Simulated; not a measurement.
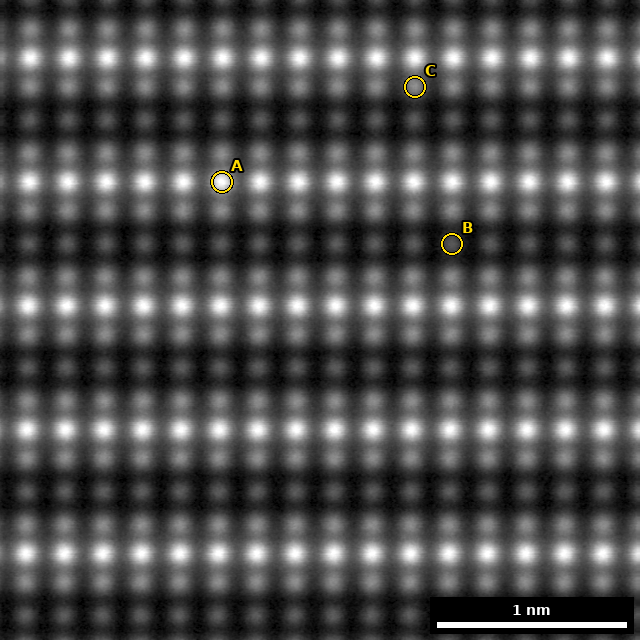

Integrated-DPC-like image of NaCeS2 (R-3m, No. 166) along [210]. Simulated as the projected potential of neutral atoms (B = 0.5 Å²) blurred by a 0.67 Å probe, the thin-sample limit of integrated differential phase contrast. The display is stretched by a gamma of 0.65; percentages refer to the linear signal. Shot noise and a slight drift were added. Model: the geometry given to an electronic-structure calculation, possibly off equilibrium; the starting structure was generated, so it need not be a known form of this composition.

```cif
data_structure
_symmetry_space_group_name_H-M 'R-3m:H'
_symmetry_Int_Tables_number 166
_cell_length_a 4.0789
_cell_length_b 4.0789
_cell_length_c 19.7104
_cell_angle_alpha 90.000
_cell_angle_beta 90.000
_cell_angle_gamma 120.000
_cell_volume 284.00
loop_
_atom_site_label
_atom_site_type_symbol
_atom_site_symmetry_multiplicity
_atom_site_Wyckoff_symbol
_atom_site_fract_x
_atom_site_fract_y
_atom_site_fract_z
_atom_site_occupancy
Na1 Na 3 b 0.33333 0.66667 0.16667 1
Ce1 Ce 3 a 0.00000 0.00000 0.00000 1
S1 S 6 c 0.00000 0.00000 0.25568 1
```

**Which atoms make up the marked columns?**

A: Ce (1 Ce per 7.06 Å along the beam; the brightest kind). B: Na (1 Na per 7.06 Å along the beam; about 20 % of the brightest peak). C: S (1 S per 7.06 Å along the beam; about 40 % of the brightest peak). Brightness is counted from the darkest point of the image.

Time and hardware: the run behind this (4 atoms in its input, 2 SCF iterations) took 59 s of wall time on 4 threads (processor not recorded). The command was `dft run input.yaml --threads 4 --pin off --max-ram 4096MiB --backend cpu --events-out ev --progress --plain --runs-dir out`. The program was a development build.
